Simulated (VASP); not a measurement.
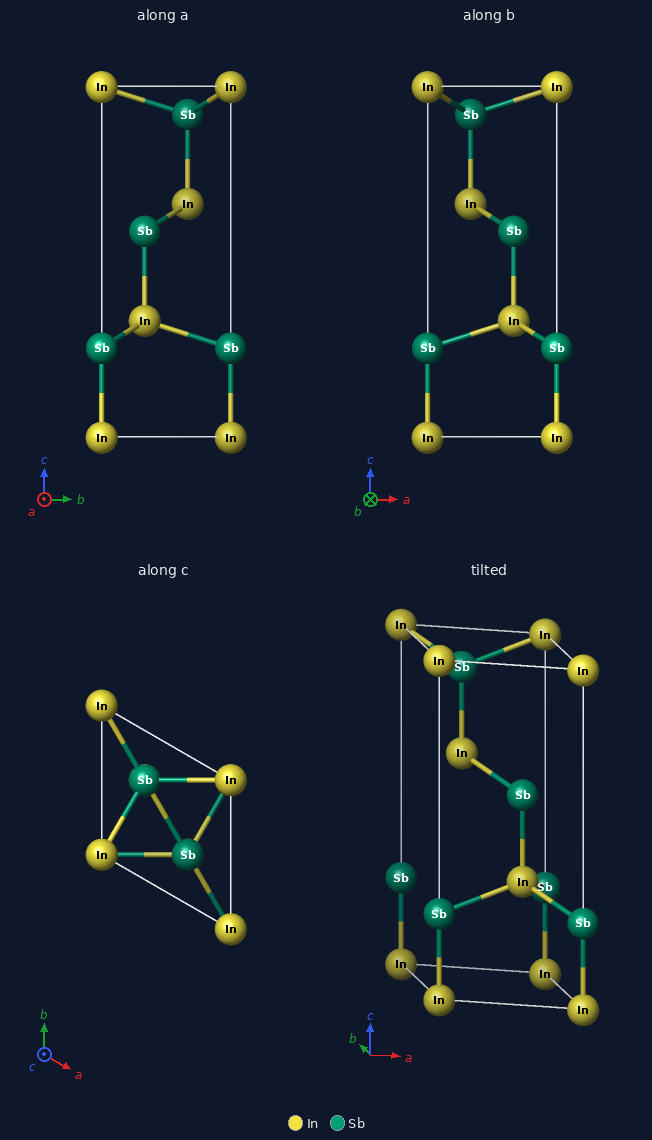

A ball-and-stick rendering, viewed along the a axis, along the b axis, along the c axis and slightly off an axis. The wireframe shows the conventional unit cell.

Lattice parameters: a = 4.6379 Å, b = 4.6379 Å, c = 10.9061 Å, α = 90.000°, β = 90.000°, γ = 120.000°.

Q: Write down what is shown as a CIF in P1 with every atom of the cell, with free fractional coordinates to two decimals.

A:
```cif
data_structure
_symmetry_space_group_name_H-M 'P 1'
_symmetry_Int_Tables_number 1
_cell_length_a 4.6379
_cell_length_b 4.6379
_cell_length_c 10.9061
_cell_angle_alpha 90.000
_cell_angle_beta 90.000
_cell_angle_gamma 120.000
_cell_volume 203.17
loop_
_atom_site_label
_atom_site_type_symbol
_atom_site_fract_x
_atom_site_fract_y
_atom_site_fract_z
_atom_site_occupancy
In1 In 0.3333 0.6667 0.66 1
Sb1 Sb 0.3333 0.6667 0.92 1
In2 In 0.00 0.00 0.00 1
Sb2 Sb 0.00 0.00 0.25 1
In3 In 0.6667 0.3333 0.33 1
Sb3 Sb 0.6667 0.3333 0.59 1
```

The cell started as a structure type filled with these elements by a generator (whether the compound takes this form wasn't checked). The cell was then strained or its atoms displaced on purpose. It went into a calculation with VASP.

The PBE single point behind this (2 atoms in its input) took 48 s of wall time on one MPI rank of Intel Xeon Platinum 8488C. The command was `mpirun -np 1 vasp_std`. The host was shared, so the time is rough.
